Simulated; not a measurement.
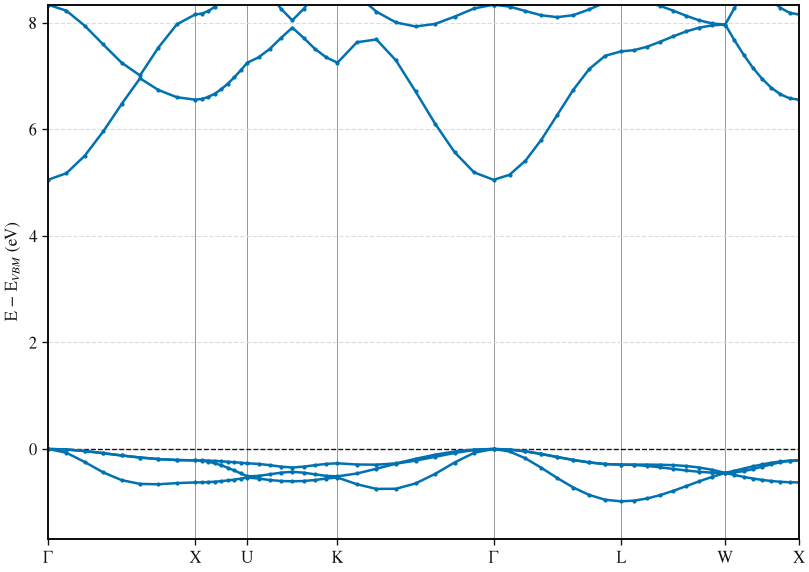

Band structure. Energies are counted from the top of the valence band. The path runs straight from each named point to the next.

Question: Which of these calculations gave it?
A. RuN, space group Fm-3m, 2 atoms in the cell; PBE+SOC
B. KCl, space group Fm-3m (No. 225), 2 atoms in the cell; PBE
C. AgCl, space group Fm-3m (No. 225), 2 atoms in the cell; PBE

Answer: B. An insulator. The gap along this path is 5.05 eV and direct: both edges lie at Γ. Three bands meet at the valence-band top at Γ: it is triply degenerate (spin aside). The top valence band spans 0.4 eV and the lowest conduction band 2.9 eV. A face-centred cubic lattice: the path Γ–X–U–K–Γ–L–W–X runs through the special points of its Brillouin zone.

DFT, PBE, all-electron PAW with datasets made for the crystal, scalar-relativistic, no spin polarisation, 13×13×13 k mesh.

Timing: 3 timed runs behind this (inputs of 2 atoms) took 10 to 28 s of wall time each, on one thread (processor not recorded). The program was a development build.
